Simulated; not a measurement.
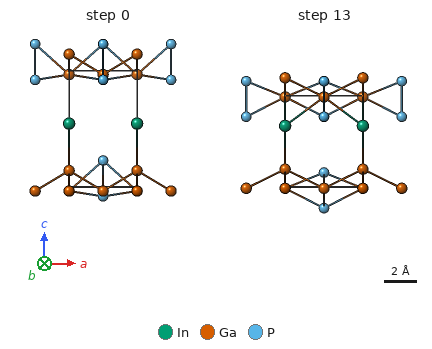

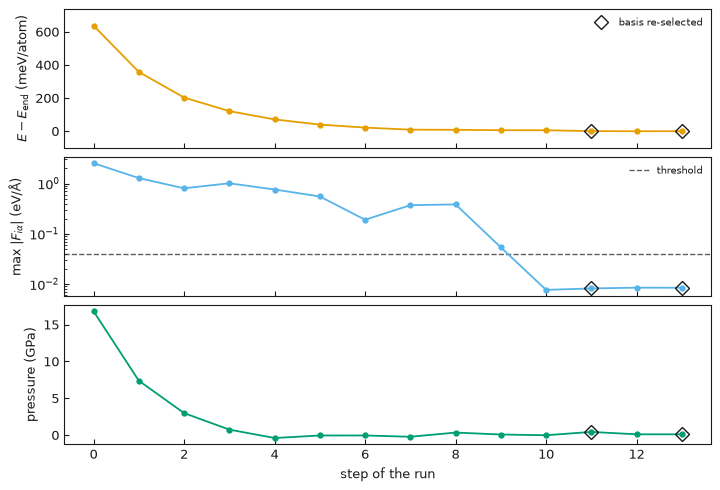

First and last geometry of a relaxation of a crystal of InGa₃P₂ (a generated structure, set up in P4mm) (coarse preliminary run), with the history of the run. Style: ball-and-stick. Shown: the cell of the calculation, along the b axis.

Theory: DFT PBE, scalar-relativistic, plane waves, PAW. (plane-wave cutoff 420 eV; k-point mesh 4 × 4 × 4; occupations gaussian; smearing width 0.1 eV; no spin polarisation; cell and atoms relaxed; force threshold 0.04 eV/Å; at most 70 steps)

**Did the run converge, and what did it change?**

It converged. The atom that moves furthest relative to the cell is a P atom (0.86 Å along −c). Largest moves by element: P 0.86 Å, In 0.71 Å, Ga 0.31 Å. The drawn cell changes as follows: a = b 4.256 → 4.870 Å (+14.4 %), c 7.293 → 5.721 Å (−21.6 %); the volume changes by +2.7 %. Near-neighbour distances that change, for instance: Ga–In 4.347 → 3.006 Å, Ga–In 3.736 → 3.033 Å, Ga–P 2.155 → 2.733 Å, Ga–P 2.860 → 2.628 Å. New near contacts form, among them: Ga–In (4.35 → 3.01 Å). Among the angles between lasting bonds that change: P–Ga–P 96.2° → 135.8°, Ga–P–Ga 96.2° → 135.8°, P–Ga–P 162.0° → 126.0°. The space group stays P4mm (No. 99). Over 11 accepted moves (13 points after the start) the energy falls by 638 meV per atom. Largest force component: 2.5 eV/Å at the start, 0.0085 eV/Å at the end. The pressure goes from 16.82 to 0.11 GPa. The SCF was repeated twice at an unchanged geometry on a basis and grid sized afresh for the cell, which shifted the energy by 5.6 meV per atom at most. Cost: 2.6 min on 1 thread of Arm Neoverse V2 (shared host), peak memory 0.39 GiB.

| step | E − E(0), meV/atom | largest force component, eV/Å | pressure, GPa | volume, Å³/atom | note |
| --- | --- | --- | --- | --- | --- |
| 0 | 0.00 | 2.5321 | 16.82 | 22.021 |  |
| 1 | -279.60 | 1.2816 | 7.39 | 24.055 |  |
| 2 | -434.19 | 0.8030 | 2.99 | 24.862 |  |
| 3 | -516.15 | 1.0098 | 0.75 | 25.029 |  |
| 4 | -566.34 | 0.7599 | -0.39 | 24.656 |  |
| 5 | -597.57 | 0.5522 | -0.05 | 24.008 |  |
| 6 | -615.58 | 0.1905 | -0.05 | 23.588 |  |
| 7 | -628.18 | 0.3708 | -0.22 | 22.856 |  |
| 8 | -629.01 | 0.3846 | 0.35 | 22.185 |  |
| 9 | -631.35 | 0.0539 | 0.08 | 22.501 |  |
| 10 | -631.58 | 0.0077 | -0.01 | 22.470 |  |
| 11 | -637.15 | 0.0082 | 0.43 | 22.470 | same geometry, new basis |
| 12 | -637.47 | 0.0085 | 0.11 | 22.609 |  |
| 13 | -637.51 | 0.0085 | 0.11 | 22.609 | same geometry, new basis |

Limits of the set-up: without a dispersion correction the spacing of layers or molecules that only dispersion holds together is unreliable.
